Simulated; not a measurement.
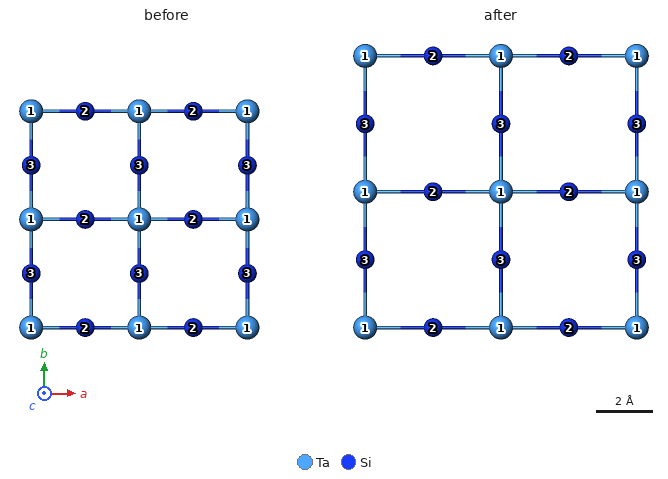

The structure of crystalline TaSi₃ (a generated structure, set up in Pm-3m) (coarse preliminary run) before (left) and after (right) a relaxation, at one scale.

A ball-and-stick model of the cell of the calculation, repeated 2 × 2 × 1 with one cell outlined, seen along the c axis.

Method: DFT PBE, scalar-relativistic, plane waves, PAW. Set-up: plane-wave cutoff 420 eV; k-point mesh 4 × 4 × 4; occupations gaussian; smearing width 0.1 eV; no spin polarisation; cell and atoms relaxed; force threshold 0.04 eV/Å; at most 70 steps.

### What changed between the two?

Over 7 accepted moves (9 points after the start) the energy falls by 3548 meV per atom. All forces vanish by symmetry, so only the cell relaxes. Pressure: 132.36 GPa at the start and 0.09 GPa at the end. At 2 points the geometry stayed and the basis and grid were re-selected for the new cell (energy shift of 35.7 meV per atom at most each time). The atoms keep their places relative to the cell (all moves are under 0.005 Å). The volume changes by +98.1 %, with a = b = c 3.902 → 4.900 Å (+25.6 %). Near-neighbour distances that change, for instance: Si–Si 2.759 → 3.465 Å, Si–Ta 1.951 → 2.450 Å. The space group stays Pm-3m (No. 221).

Limits of the set-up: the k-point mesh may be coarse for a cell with partly filled bands.

Timing: the PBE cell relaxation behind this (4 atoms in its input) took 6.8 s on one thread of Intel Xeon 6975P-C (Granite Rapids), with a peak memory of 0.4 GiB. Launch command: `dft run input.yaml --threads 1 --pin off --max-ram 2560MiB --backend cpu --events-out ev --progress --plain --runs-dir out`. The host was shared, so the time is rough. The program was a development build.
